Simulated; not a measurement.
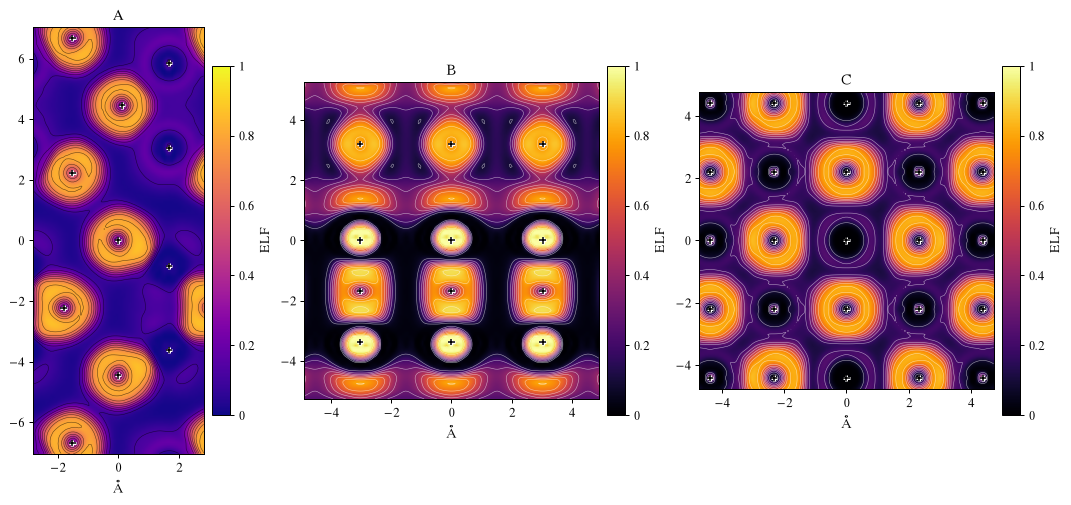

The ELF of 3 systems, each on a plane through atoms (crosses mark nuclei in the plane).

All numbers below come from DFT PBE, scalar-relativistic, plane waves, PAW.

System 1: Li₂HfO₃, the (100) plane of the conventional cell. Space group P4/mmm; a structure generated by program, which may or may not match a known phase.

```yaml
crystal:
  lattice:
    - [3.02737, 0.00000, 0.00000]
    - [0.00000, 3.02737, 0.00000]
    - [0.00000, 0.00000, 9.81493]
  atoms:
    - { symbol: Li, position: [0.00000, 0.00000, 0.67221] }
    - { symbol: Li, position: [0.00000, 0.00000, 0.32779] }
    - { symbol: Hf, position: [0.00000, 0.00000, 0.00000] }
    - { symbol: O, position: [0.00000, 0.00000, 0.50000] }
    - { symbol: O, position: [0.50000, 0.50000, 0.50000] }
    - { symbol: O, position: [0.50000, 0.50000, 0.00000] }
```

System 2: InGa₃N₄, the (110) plane of the conventional cell. Space group P4/mmm; a structure generated by program, which may or may not match a known phase.

```yaml
crystal:
  lattice:
    - [3.12602, 0.00000, 0.00000]
    - [0.00000, 3.12602, 0.00000]
    - [0.00000, 0.00000, 8.75978]
  atoms:
    - { symbol: In, position: [0.50000, 0.50000, 0.50000] }
    - { symbol: Ga, position: [0.00000, 0.00000, 0.23537] }
    - { symbol: Ga, position: [0.00000, 0.00000, 0.76463] }
    - { symbol: Ga, position: [0.50000, 0.50000, 0.00000] }
    - { symbol: N, position: [0.00000, 0.00000, 0.00000] }
    - { symbol: N, position: [0.50000, 0.50000, 0.23408] }
    - { symbol: N, position: [0.00000, 0.00000, 0.50000] }
    - { symbol: N, position: [0.50000, 0.50000, 0.76592] }
```

System 3: AlGaO₃, the (100) plane of the conventional cell. Space group R32; a structure generated by program, which may or may not match a known phase.

> Match each panel to its system.

Panel A is system 3, AlGaO₃: the plane holds Al, Ga and O. Al–O (1.89 Å): the ELF peaks at about 0.85 in the valence shell of O, 0.7 Å from its nucleus, and is about 0.80 at the midpoint. Panel B is system 1, Li₂HfO₃: the plane holds Li, Hf and O. Li–O (1.69 Å): the ELF peaks at about 0.90 in the valence shell of O, 0.7 Å from its nucleus, and is about 0.70 at the midpoint. Panel C is system 2, InGa₃N₄: the plane holds In, Ga and N. Ga–N (2.05 Å): the ELF peaks at about 0.85 in the valence shell of N, 0.7 Å from its nucleus, and is about 0.40 at the midpoint.

Wall-clock times: PBE cell relaxation (2 runs, 6 to 10 atoms), 40 to 75 s each; PBE single point (8 atoms), 2.8 min. They ran on one thread of Intel Xeon Platinum 8259CL (Skylake/Cascade Lake) or Intel Xeon Platinum 8488C (Sapphire Rapids). Launch command: `dft run input.yaml --threads 1 --pin off --max-ram 2560MiB --backend cpu --events-out ev --progress --plain --runs-dir out`. The times give a sense of scale, and aren't a controlled comparison. The hosts were shared, so the times are rough. The program was a development build.
